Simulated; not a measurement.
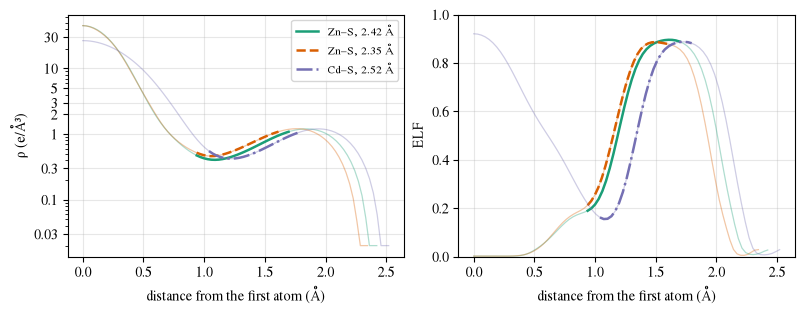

Figure 1: ZnCdS2. Valence electron density and electron localisation function along straight lines between neighbouring atoms. Thin, pale parts lie inside the atomic spheres.

Space group R3m; a structure generated by program, which may or may not match a known phase.

All numbers below come from an electronic-structure code, DFT PBE, scalar-relativistic, plane waves, PAW.

Core electrons are frozen (PAW), and the valence fields are smoothed inside the atomic spheres.

```xyz
12
Lattice="4.0078 0.0000 0.0000 -2.0039 3.4709 0.0000 0.0000 0.0000 19.8414" Properties=species:S:1:pos:R:3 pbc="T T T"
Zn    0.0000    2.3139    3.3103
Zn    0.0000    0.0000    9.9241
Zn    2.0039    1.1570   16.5378
Cd    2.0039    1.1570    6.5798
Cd    0.0000    2.3139   13.1938
Cd    0.0000    0.0000   19.8075
S     2.0039    1.1570    4.0262
S     0.0000    2.3139   10.6400
S     0.0000    0.0000   17.2537
S     0.0000    2.3139    0.9647
S     0.0000    0.0000    7.5786
S     2.0039    1.1570   14.1924
```

**Compare the contacts.**

Zn–S (2.42 Å): ρ is about 0.44 e/Å³ halfway; the ELF peaks at about 0.90 in the valence shell of S, 0.8 Å from its nucleus, and is about 0.55 at the midpoint.
Zn–S (2.35 Å): ρ is about 0.5 e/Å³ halfway; the ELF peaks at about 0.90 in the valence shell of S, 0.9 Å from its nucleus, and is about 0.55 at the midpoint.
Cd–S (2.52 Å): ρ is about 0.43 e/Å³ halfway; the ELF peaks at about 0.90 in the valence shell of S, 0.8 Å from its nucleus, and is about 0.30 at the midpoint.

Cost: the PBE cell relaxation behind this (4 atoms in its input) took 3.1 min (wall time) on one thread of Intel Xeon Platinum 8259CL (Skylake/Cascade Lake), with a peak memory of 0.69 GiB. Launch command: `dft run input.yaml --threads 1 --pin off --max-ram 2560MiB --backend cpu --events-out ev --progress --plain --runs-dir out`. The host was shared with other jobs. The program was a development build.
